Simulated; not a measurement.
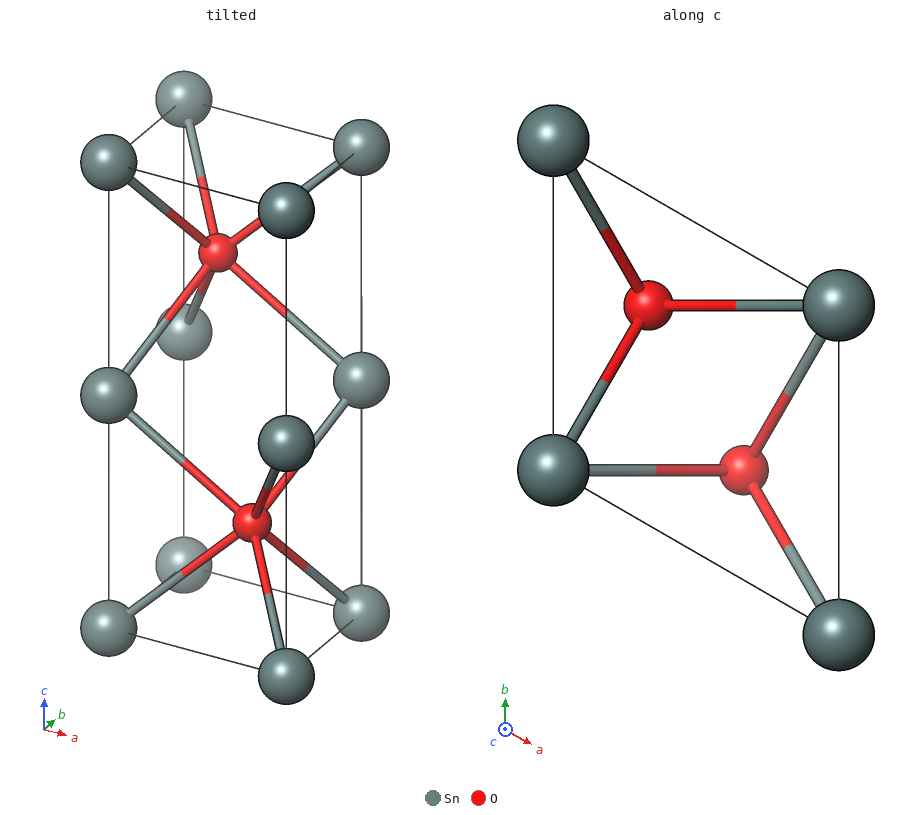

An orthographic ball-and-stick view of the structure, slightly off an axis and along the c axis. The conventional unit cell is drawn as a box. Cell: a = 3.47 Å, b = 3.47 Å, c = 6.44 Å, α = 90.00°, β = 90.00°, γ = 120.00°.

It goes back to a structure type filled with these elements by a generator (whether the compound takes this form wasn't checked). Earlier steps of the study may have refined or changed the cell and positions. It was run through an electronic-structure code as a DFT input.

**Summary of the structure:**

The formula is SnO. The structure has P6_3/mmc (No. 194) symmetry and a primitive hexagonal lattice. Prototype: nickel arsenide (NiAs) type. There are 4 atoms in the cell: 2 Sn, 2 O. Each Sn is bonded to six O in a distorted octahedral arrangement at about 2.6 Å. O is coordinated by six Sn in a trigonal prismatic arrangement at about 2.6 Å. The bonds build a three-dimensional framework.

Results below were computed with an electronic-structure code, DFT PBE, scalar-relativistic, plane waves, PAW; the settings were E_cut = 420 eV, k-mesh 18×18×8, Gaussian smearing of 0.1 eV, no spin polarisation.

**Is it conducting or gapped at this level?**

A metal: bands cross the Fermi level.

**What net charge does each kind of atom have (Bader)?**

Sn +1.22 e; O -1.22 e.

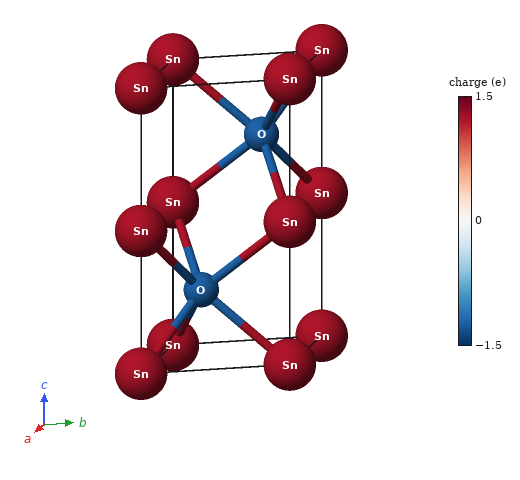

The atoms coloured by those charges. The run's cell of 4 atoms is drawn.

**Does this geometry sit at a stationary point of the energy?**

Yes. All forces vanish to within 0.01 eV/Å. The pressure is 0.0 GPa, close to zero.

Timing: the PBE single point behind this (4 atoms in its input) took 1.8 min of wall time on one thread of Arm Neoverse N1, with a peak memory of 0.62 GiB. Command: `dft run input.yaml --threads 1 --pin off --max-ram 2048MiB --backend cpu --events-out ev --progress --plain --runs-dir out`. The host was shared with other jobs. The program was a development build.
